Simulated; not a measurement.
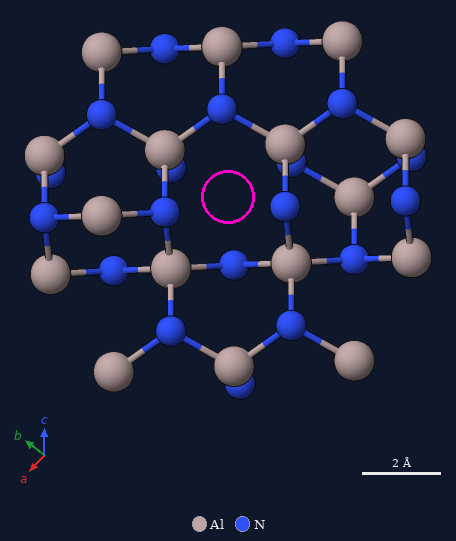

Perfect AlN. Style: ball-and-stick. Shown: the atoms within 5.4 Å of one point, in a slice 4.2 Å thick across the line of sight, from a free direction.

These are results of DFT, PBEsol, PAW, plane waves, not measurements. Set-up: plane-wave cutoff 420 eV; k-point mesh 1 × 1 × 1; mesh shifted by (0.25, 0.25, 0.25); collinear spin. Fermi-Dirac smearing of 0.01 eV. The axes drawn are those of the host's conventional cell.

An extra aluminium atom is put between the host's atoms (an interstitial) at the ringed place, in charge state 0. The supercell has 96 sites, and the atoms are relaxed at the host's cell.

> Predict the relaxed surroundings of the defect.

The Al atom starts at a place that has, in the undisturbed host, about 6 N at 2.03 to 2.37 Å, 6 Al at 2.03 to 2.37 Å around it and ends with 3 N at 1.88 to 1.89 Å. Of the host's atoms, an aluminium atom moves furthest from its site, by 0.26 Å. The Al atom itself moves about 0.54 Å from where it was put, the exact value depending on how a shift of the host is counted. The cell's net moment is 1.00 μB.

The relaxed defect, seen from the same direction:

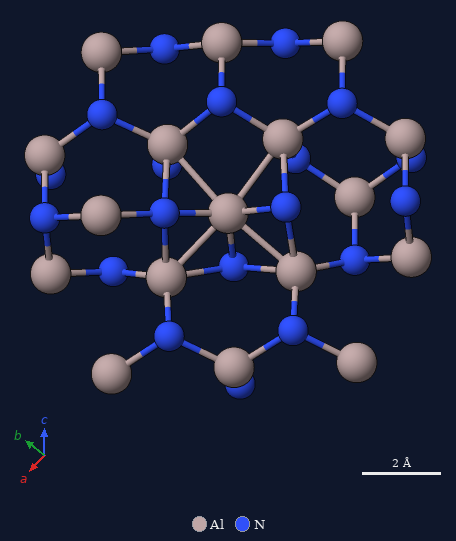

Timing: the PBEsol relaxation behind this (97 atoms in its input) needed 2.6 min on 7 threads of Arm Neoverse V2. The machine was shared with other jobs. The program was a development build.
